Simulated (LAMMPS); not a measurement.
# CdS: geometry relaxation (part 1 of 2)

- system: CdS (P6₃/mmc, 4 atoms in the cell)
- method: classical potential CdTeZnSeHgS0.sw (style sw) (LAMMPS 22 Jul 2025 update 4)

The structure was built on a prototype by a generator. The geometry comes from this level: r2SCAN.

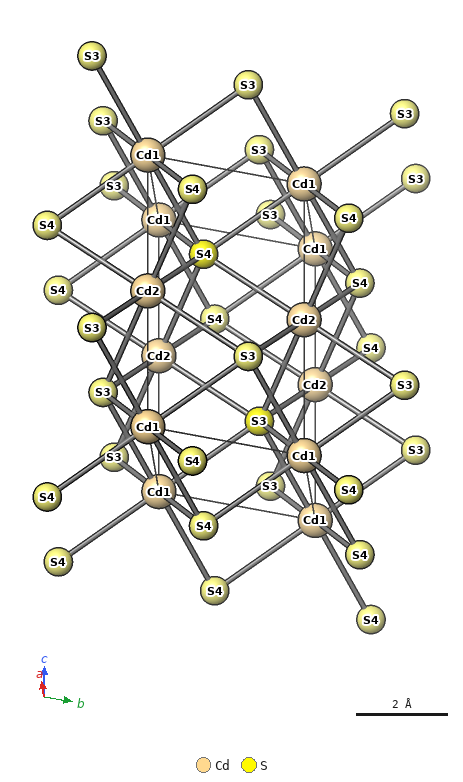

*The input geometry (ball-and-stick view of the cell of the calculation, seen at an oblique angle; neighbours outside the cell are drawn fainter; atoms are numbered from 1 in the order of the input).*

**Key numbers**

| quantity | value |
| --- | --- |
| outcome | converged |
| space group (tolerance 0.01 Å) | P6₃/mmc (194) → P6₃mc (186) |
| potential energy | −11.0520 eV |
| pressure | 0.00 GPa |
| final volume | 99.33 Å³ |
| final cell | a = 4.126 Å, b = 4.126 Å, c = 6.738 Å, α = 90.00°, β = 90.00°, γ = 120.00° |
| hardware | 1 thread of Arm Neoverse V1, 24 GiB of memory available, shared host |
| peak memory | 0.03 GiB |

**Input**
```
units metal
boundary p p p
atom_style atomic
read_data data.lmp
pair_style sw
pair_coeff * * CdTeZnSeHgS0.sw Cd S
thermo_style custom step pe press pxx pyy pzz pyz pxz pxy vol fmax
thermo_modify format float %.8f
dump 1 all custom 10 dump.lmp id type x y z fx fy fz
dump_modify 1 sort id format float %.8f
thermo 10
fix 1 all box/relax tri 0.0 vmax 0.001
min_style cg
minimize 0.0 1.0e-6 400 4000
minimize 0.0 1.0e-6 400 4000
unfix 1
undump 1
write_dump all custom end.lmp id type x y z modify sort id format float %.8f
run 0
```

**File data.lmp**
```
crystal

4 atoms
2 atom types

0.0 3.84104159 xlo xhi
0.0 3.32643959 ylo yhi
0.0 6.44527056 zlo zhi
-1.92052080 -0.00000000 0.00000000 xy xz yz

Masses

1 112.4140
2 32.0600

Atoms

1 1 -1.92052080 3.32643959 6.44527056
2 1 0.00000000 0.00000000 3.22263528
3 2 -0.00000000 2.21762640 1.61131764
4 2 1.92052080 1.10881320 4.83395292
```

Run as:
```bash
lmp -in in.lmp -log none -nocite
```

**Log**
```
using 1 OpenMP thread(s) per MPI task
Reading data file ...
  triclinic box = (0 0 0) to (3.8410416 3.3264396 6.4452706) with tilt (-1.9205208 -0 0)
WARNING: Triclinic box skew is large. LAMMPS will run inefficiently. (src/src/domain.cpp:221)
  1 by 1 by 1 MPI processor grid
  reading atoms ...
  4 atoms
  read_data CPU = 0.000 seconds
Neighbor list info ...
  max neighbors/atom: 2000, page size: 100000
  master list distance cutoff = 6.1462806
  ghost atom cutoff = 6.1462806
  binsize = 3.0731403, bins = 2 2 3
  1 neighbor lists, perpetual/occasional/extra = 1 0 0
  (1) pair sw, perpetual
      attributes: full, newton on
      pair build: full/bin/atomonly
      stencil: full/bin/3d
      bin: standard
Setting up cg style minimization ...
  Unit style    : metal
  Current step  : 0
WARNING: Energy due to 6 extra global DOFs will be included in minimizer energies
 (src/src/min.cpp:222)
Per MPI rank memory allocation (min/avg/max) = 4.2 | 4.2 | 4.2 Mbytes
   Step         PotEng         Press           Pxx            Pyy            Pzz            Pyz            Pxz            Pxy           Volume          Fmax
         0  -5.54682180 443842.64411594 356198.95488993 356198.95484904 619130.02260885 0.00071068 0.00001227 -0.00046028 82.35117562 0.00000008
        10  -6.04399940 384551.41860795 309817.17016227 309827.19566870 534009.88999286 0.00060083 0.00000888 -815.50726101 84.13934639 0.02345769
        20  -6.47896299 327485.59694116 265703.55423778 265692.35679349 451060.87979222 0.00051974 0.00000740 -1712.44014949 85.96785926 0.04496957
        30  -6.85255493 272481.18275451 223055.03811433 222982.27367985 371406.23646935 0.00044608 0.00000640 -2898.61443385 87.84344842 0.06580553
        40  -7.16517592 219639.13999127 181523.07865202 181420.29757104 295974.04375075 0.00037577 0.00000561 -4373.05207475 89.77064863 0.08592354
        50  -7.41716046 169129.62966353 141103.51006611 141088.89743968 225196.48148482 0.00030939 0.00000494 -5955.99258323 91.75250099 0.10462122
        60  -7.60913578 121219.47928854 102055.88289914 102241.18384817 159361.37111830 0.00024789 0.00000428 -7421.11737134 93.79194725 0.12102862
        70  -7.74220659 76148.74642931 64684.73041395 65062.38791420 98699.12095979 0.00019210 0.00000358 -8614.80085158 95.89304133 0.13365868
        80  -7.81802575 34047.22665958 29178.66807663 29619.04095144 43343.97095069 0.00014242 0.00000281 -9333.44731758 98.06265707 0.13855196
        90  -7.84119571 910.75300668 860.58856393 989.39160314 882.27885296 0.00010239 0.00000177 -7597.21278996 99.95597039 0.10348026
       100  -7.84501824 14.80059347 109.86003143 24.22624241 -89.68449343 0.00008970 0.00000042 -3047.04232041 100.02249117 0.02879069
       110  -7.84581771 140.36542225 199.89783496 97.40961459 123.78881720 -0.00000014 0.00000006 55.91270289 100.01911437 0.00179818
       120  -7.84581890 -0.76508852 -1.36325547 -0.55928442 -0.37272567 0.00000006 -0.00000002 -1.12865514 100.02976551 0.00002688
       130  -7.84596581 291.17301319 -200.50087059 1.92691436 1072.09299580 -0.00424060 0.03714954 -1934.75180769 100.03656253 0.05866055
       140  -7.87439519 -1812.68202176 -8126.68172843 -4342.96466738 7031.60033052 -0.70227985 4.25005859 -18543.87686828 100.04784928 0.61130555
       150  -7.90811041 -1186.13598888 -4567.18457377 -3050.87863372 4059.65524085 -0.49049820 4.25829210 -12110.06881190 99.79969061 0.59613581
       160  -7.94962742 -788.66562224 -1979.66265349 -1715.41191167 1329.07769843 -0.24855023 4.24941771 -5343.16357113 99.51584733 0.66688640
       170  -8.16229392 -1174.51725983 -1344.69699733 -1117.51348170 -1061.34130047 -0.01066898 4.06992119 2050.96290929 98.47016031 0.92913923
       180  -8.41115801 -1213.54252507 -930.05051803 -754.90954962 -1955.66750757 -0.18603476 3.35428941 2131.27579145 97.15965303 0.90193058
       190  -8.59374035 -591.57078538 259.62849157 356.37029686 -2390.71114458 -0.38948142 2.16148101 1239.29253713 96.07934634 0.59395834
       200  -8.66416402 -155.23817155 600.63607938 647.61187121 -1713.96246523 -0.50154502 1.38109757 372.12296066 95.67956926 0.29155848
       210  -8.68411769 1052.57330041 1094.68440304 1118.92788875 944.10760945 -0.60022686 1.09714616 56.62848720 95.55932864 0.08341049
       220  -8.68914220 -1539.81831761 -1398.69357365 -1337.64106940 -1883.12030979 -1.90003232 3.07808465 -151.30236640 95.77993189 0.06125343
       230  -8.69616052 -1154.23187028 -927.40772118 -818.42853270 -1716.85935695 -4.86889382 8.54346332 52.30645451 95.74084055 0.09494801
       240  -8.71075241 139.95463338 -47.61349125 146.60766194 320.86972944 -11.08500174 24.21356800 485.34426986 95.67167008 0.14609958
       250  -8.73208132 -795.33343776 -797.17104395 -629.65830151 -959.17096783 -19.73177114 60.72162998 716.03488857 95.79392862 0.20945593
       260  -8.76199592 -267.11970296 -329.67106791 -275.70139924 -195.98664172 -30.28000764 141.65828279 957.32641481 95.88666168 0.28350828
       270  -8.81480361 -180.36999917 -0.63866148 -394.49754925 -145.97378677 -65.40974724 345.31454228 1284.79182423 96.28010722 0.39714161
       280  -8.90440137 330.09806103 342.55056817 193.66686464 454.07675027 -348.53142510 351.81555302 1057.38761400 96.90648037 0.51005414
       290  -9.12354653 594.92134647 -154.08462945 1369.31393388 569.53473498 -1038.90325952 428.13274425 15.69166796 98.03319415 0.55196620
       300  -9.54426910 130.71063846 357.00377117 267.00968582 -231.88154161 -71.10838498 142.10504521 -644.52370442 99.13642821 0.64595510
       310  -9.94520122 79.66258914 491.51886060 150.58607788 -403.11717106 186.77322297 -173.94311518 -1186.60595460 99.44708638 0.68705614
       320  -10.21295106 52.88856343 549.39139740 66.60250466 -457.32821177 335.44398653 -341.71037087 -1448.22511538 99.57757731 0.67975659
       330  -10.42892713 18.41663935 554.49025657 9.46386942 -508.70420795 418.74683607 -437.47015255 -1513.60522980 99.64229921 0.64391813
       340  -10.61417192 -21.26559252 508.35953975 -19.47293332 -552.68338400 427.64611904 -442.93078814 -1405.82382585 99.63977545 0.58171693
       350  -10.77629925 -39.69417744 409.48906386 -28.81491697 -499.75667922 343.77501578 -333.80848560 -1138.12962142 99.57177628 0.48891703
       360  -10.91753795 -29.32834811 250.74650705 -24.46380648 -314.26774490 188.92806929 -156.90446224 -705.33788913 99.46596036 0.35444117
       370  -11.03806120 -3.09345463 26.10000499 -2.97110877 -32.40926012 13.41933710 -4.14678243 -76.29255786 99.34794161 0.11282152
       380  -11.05201274 1.57203927 0.74154746 0.97480424 2.99976611 -0.27424976 0.55160567 2.18257675 99.33251241 0.00011591
       390  -11.05201274 0.00888398 -0.00120144 0.02985923 -0.00200584 -0.00387136 -0.00145650 -0.01865864 99.33276677 0.00000083
       393  -11.05201274 0.00004265 -0.00338492 0.00712184 -0.00360897 0.00962274 0.00398150 0.00029149 99.33276821 0.00000017
Loop time of 0.0116238 on 1 procs for 393 steps with 4 atoms

100.0% CPU use with 1 MPI tasks x 1 OpenMP threads

Minimization stats:
  Stopping criterion = force tolerance
  Energy initial, next-to-last, final =
     -5.54682179951629  -11.0520127425973  -11.0520127425973
  Force two-norm initial, final = 41.025656 7.1614624e-07
  Force max component initial, final = 31.823014 4.110529e-07
  Final line search alpha, max atom move = 1 4.110529e-07
  Iterations, force evaluations = 393 437

MPI task timing breakdown:
Section |  min time  |  avg time  |  max time  |%varavg| %total
---------------------------------------------------------------
Pair    | 0.0078307  | 0.0078307  | 0.0078307  |   0.0 | 67.37
Neigh   | 2.0665e-05 | 2.0665e-05 | 2.0665e-05 |   0.0 |  0.18
Comm    | 0.00037448 | 0.00037448 | 0.00037448 |   0.0 |  3.22
Output  | 0.0010908  | 0.0010908  | 0.0010908  |   0.0 |  9.38
Modify  | 0          | 0          | 0          |   0.0 |  0.00
Other   |            | 0.002307   |            |       | 19.85

Nlocal:              4 ave           4 max           4 min
Histogram: 1 0 0 0 0 0 0 0 0 0
Nghost:            172 ave         172 max         172 min
Histogram: 1 0 0 0 0 0 0 0 0 0
Neighs:              0 ave           0 max           0 min
Histogram: 1 0 0 0 0 0 0 0 0 0
FullNghs:          140 ave         140 max         140 min
Histogram: 1 0 0 0 0 0 0 0 0 0

Total # of neighbors = 140
Ave neighs/atom = 35
Neighbor list builds = 2
Dangerous builds = 0
Setting up cg style minimization ...
  Unit style    : metal
  Current step  : 393
WARNING: Energy due to 6 extra global DOFs will be included in minimizer energies
 (src/src/min.cpp:222)
Per MPI rank memory allocation (min/avg/max) = 5.452 | 5.452 | 5.452 Mbytes
   Step         PotEng         Press           Pxx            Pyy            Pzz            Pyz            Pxz            Pxy           Volume          Fmax
       393  -11.05201274 0.00004265 -0.00338492 0.00712184 -0.00360897 0.00962274 0.00398150 0.00029149 99.33276821 0.00000017
       394  -11.05201274 -0.00004205 0.00016397 -0.00375139 0.00346128 0.00844953 0.00350144 0.00138170 99.33276823 0.00000013
Loop time of 8.5042e-05 on 1 procs for 1 steps with 4 atoms

101.1% CPU use with 1 MPI tasks x 1 OpenMP threads

Minimization stats:
  Stopping criterion = force tolerance
  Energy initial, next-to-last, final =
     -11.0520127425973  -11.0520127425973  -11.0520127425973
  Force two-norm initial, final = 7.5195737e-07 5.0907918e-07
  Force max component initial, final = 4.4154456e-07 2.7781829e-07
  Final line search alpha, max atom move = 1 2.7781829e-07
  Iterations, force evaluations = 1 2

MPI task timing breakdown:
Section |  min time  |  avg time  |  max time  |%varavg| %total
---------------------------------------------------------------
Pair    | 4.1493e-05 | 4.1493e-05 | 4.1493e-05 |   0.0 | 48.79
Neigh   | 0          | 0          | 0          |   0.0 |  0.00
Comm    | 2.52e-06   | 2.52e-06   | 2.52e-06   |   0.0 |  2.96
Output  | 0          | 0          | 0          |   0.0 |  0.00
Modify  | 0          | 0          | 0          |   0.0 |  0.00
Other   |            | 4.103e-05  |            |       | 48.25

Nlocal:              4 ave           4 max           4 min
Histogram: 1 0 0 0 0 0 0 0 0 0
Nghost:            172 ave         172 max         172 min
Histogram: 1 0 0 0 0 0 0 0 0 0
Neighs:              0 ave           0 max           0 min
Histogram: 1 0 0 0 0 0 0 0 0 0
FullNghs:          152 ave         152 max         152 min
Histogram: 1 0 0 0 0 0 0 0 0 0

Total # of neighbors = 152
Ave neighs/atom = 38
Neighbor list builds = 0
Dangerous builds = 0
WARNING: No fixes with time integration, atoms won't move
Setting up Verlet run ...
  Unit style    : metal
  Current step  : 394
  Time step     : 0.001
Per MPI rank memory allocation (min/avg/max) = 3.076 | 3.076 | 3.076 Mbytes
   Step         PotEng         Press           Pxx            Pyy            Pzz            Pyz            Pxz            Pxy           Volume          Fmax
       394  -11.05201274 -0.00004205 0.00016397 -0.00375139 0.00346128 0.00844953 0.00350144 0.00138170 99.33276823 0.00000013
Loop time of 1.402e-06 on 1 procs for 0 steps with 4 atoms

0.0% CPU use with 1 MPI tasks x 1 OpenMP threads

MPI task timing breakdown:
Section |  min time  |  avg time  |  max time  |%varavg| %total
---------------------------------------------------------------
Pair    | 0          | 0          | 0          |   0.0 |  0.00
Neigh   | 0          | 0          | 0          |   0.0 |  0.00
Comm    | 0          | 0          | 0          |   0.0 |  0.00
Output  | 0          | 0          | 0          |   0.0 |  0.00
Modify  | 0          | 0          | 0          |   0.0 |  0.00
Other   |            | 1.402e-06  |            |       |100.00

Nlocal:              4 ave           4 max           4 min
Histogram: 1 0 0 0 0 0 0 0 0 0
Nghost:            172 ave         172 max         172 min
Histogram: 1 0 0 0 0 0 0 0 0 0
Neighs:              0 ave           0 max           0 min
Histogram: 1 0 0 0 0 0 0 0 0 0
FullNghs:          152 ave         152 max         152 min
Histogram: 1 0 0 0 0 0 0 0 0 0

Total # of neighbors = 152
Ave neighs/atom = 38
Neighbor list builds = 0
Dangerous builds = 0
```

**Trajectory as extended XYZ (Å, eV, eV/Å), 40 frames, from step=0 to step=390**
```
4
Lattice="3.8410 0.0000 0.0000 -1.9205 3.3264 0.0000 0.0000 0.0000 6.4453" Properties=species:S:1:pos:R:3:forces:R:3 step=0 energy=-5.54682 pressure_GPa=44.38
Cd    0.0000    0.0000    6.4453    0.0000   0.0000   0.0000
Cd    0.0000    0.0000    3.2226    0.0000   0.0000   0.0000
S     0.0000    2.2176    1.6113    0.0000   0.0000   0.0000
S     1.9205    1.1088    4.8340    0.0000   0.0000   0.0000
4
Lattice="3.8633 0.0000 0.0000 -1.9205 3.3457 0.0000 0.0000 0.0000 6.5097" Properties=species:S:1:pos:R:3:forces:R:3 step=10 energy=-6.04400 pressure_GPa=38.46
Cd   -0.0111   -0.0096    6.4775    0.0000   0.0000   0.0000
Cd   -0.0111   -0.0096    3.2226    0.0000   0.0000   0.0000
S    -0.0037    2.2208    1.5952    0.0235   0.0000   0.0000
S     1.9242    1.1056    4.8501   -0.0235   0.0000   0.0000
4
Lattice="3.8858 0.0000 0.0000 -1.9207 3.3652 0.0000 0.0000 0.0000 6.5742" Properties=species:S:1:pos:R:3:forces:R:3 step=20 energy=-6.47896 pressure_GPa=32.75
Cd   -0.0224   -0.0194    6.5097    0.0000   0.0000   0.0000
Cd   -0.0224   -0.0194    3.2226    0.0000   0.0000   0.0000
S    -0.0075    2.2241    1.5791    0.0450  -0.0002   0.0000
S     1.9279    1.1024    4.8662   -0.0450   0.0002   0.0000
4
Lattice="3.9089 0.0000 0.0000 -1.9209 3.3852 0.0000 0.0000 0.0000 6.6386" Properties=species:S:1:pos:R:3:forces:R:3 step=30 energy=-6.85255 pressure_GPa=27.25
Cd   -0.0339   -0.0294    6.5419    0.0000   0.0000   0.0000
Cd   -0.0339   -0.0294    3.2226    0.0000   0.0000   0.0000
S    -0.0115    2.2274    1.5630    0.0658  -0.0004   0.0000
S     1.9317    1.0990    4.8823   -0.0658   0.0004   0.0000
4
Lattice="3.9325 0.0000 0.0000 -1.9214 3.4056 0.0000 0.0000 0.0000 6.7031" Properties=species:S:1:pos:R:3:forces:R:3 step=40 energy=-7.16518 pressure_GPa=21.96
Cd   -0.0457   -0.0396    6.5742    0.0000   0.0000   0.0000
Cd   -0.0457   -0.0396    3.2226    0.0000   0.0000   0.0000
S    -0.0157    2.2308    1.5469    0.0859  -0.0006   0.0000
S     1.9354    1.0956    4.8984   -0.0859   0.0006   0.0000
4
Lattice="3.9567 0.0000 0.0000 -1.9223 3.4266 0.0000 0.0000 0.0000 6.7675" Properties=species:S:1:pos:R:3:forces:R:3 step=50 energy=-7.41716 pressure_GPa=16.91
Cd   -0.0578   -0.0501    6.6064    0.0000   0.0000   0.0000
Cd   -0.0578   -0.0501    3.2226    0.0000   0.0000   0.0000
S    -0.0203    2.2343    1.5308    0.1046  -0.0010   0.0000
S     1.9391    1.0921    4.9145   -0.1046   0.0010   0.0000
4
Lattice="3.9815 0.0000 0.0000 -1.9238 3.4481 0.0000 0.0000 0.0000 6.8320" Properties=species:S:1:pos:R:3:forces:R:3 step=60 energy=-7.60914 pressure_GPa=12.12
Cd   -0.0702   -0.0608    6.6386    0.0000   0.0000   0.0000
Cd   -0.0702   -0.0608    3.2226    0.0000   0.0000   0.0000
S    -0.0254    2.2379    1.5146    0.1210  -0.0014   0.0000
S     1.9426    1.0885    4.9306   -0.1210   0.0014   0.0000
4
Lattice="4.0069 0.0000 0.0000 -1.9266 3.4702 0.0000 0.0000 0.0000 6.8964" Properties=species:S:1:pos:R:3:forces:R:3 step=70 energy=-7.74221 pressure_GPa=7.61
Cd   -0.0829   -0.0719    6.6709    0.0000   0.0000   0.0000
Cd   -0.0829   -0.0719    3.2226    0.0000   0.0000   0.0000
S    -0.0313    2.2416    1.4985    0.1337  -0.0019   0.0000
S     1.9457    1.0849    4.9467   -0.1337   0.0019   0.0000
```

The LAMMPS run behind this (4 atoms in its input) needed 0.14 s on one thread of Arm Neoverse V1. The machine was shared with other jobs.
